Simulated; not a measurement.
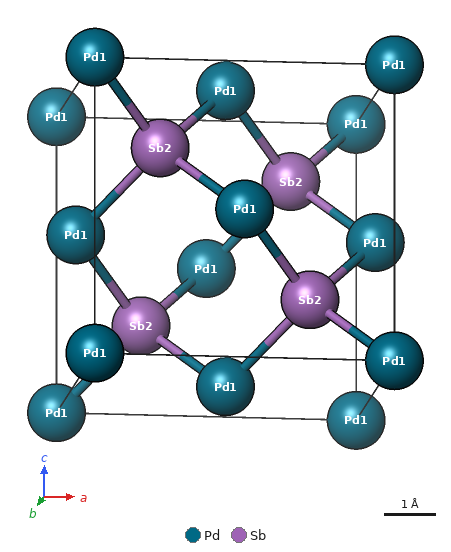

This is crystalline SbPd (built on the zincblende type). A ball-and-stick model of the conventional cell (4 times the calculation's cell), seen from a free direction. Lengths and directions refer to the drawn axes.

Level of theory: DFT r2SCAN, scalar-relativistic, plane waves, PAW. Settings: plane-wave cutoff 500 eV; k-point mesh 10 × 10 × 10; occupations gaussian; smearing width 0.05 eV; no spin polarisation.

Now this is done to it. All lengths are scaled by −0.7 % (volume −2.0 %), the atoms keeping their fractional coordinates. No relaxation follows.

What is the effect?

The energy rises by 2.8 meV per atom. The pressure goes from 0.0 to 1.7 GPa. All forces vanish by symmetry. Near-neighbour distances before and after: Pd–Sb 2.579 → 2.562 Å. The space group stays F-43m (No. 216).

Of two timed runs behind this (r2SCAN single point; inputs of 2 atoms), the shorter took 4.8 s of wall time and the longer 5.3 s, on 2 threads of Arm Neoverse V2. The hosts were shared, and the program was a development build.
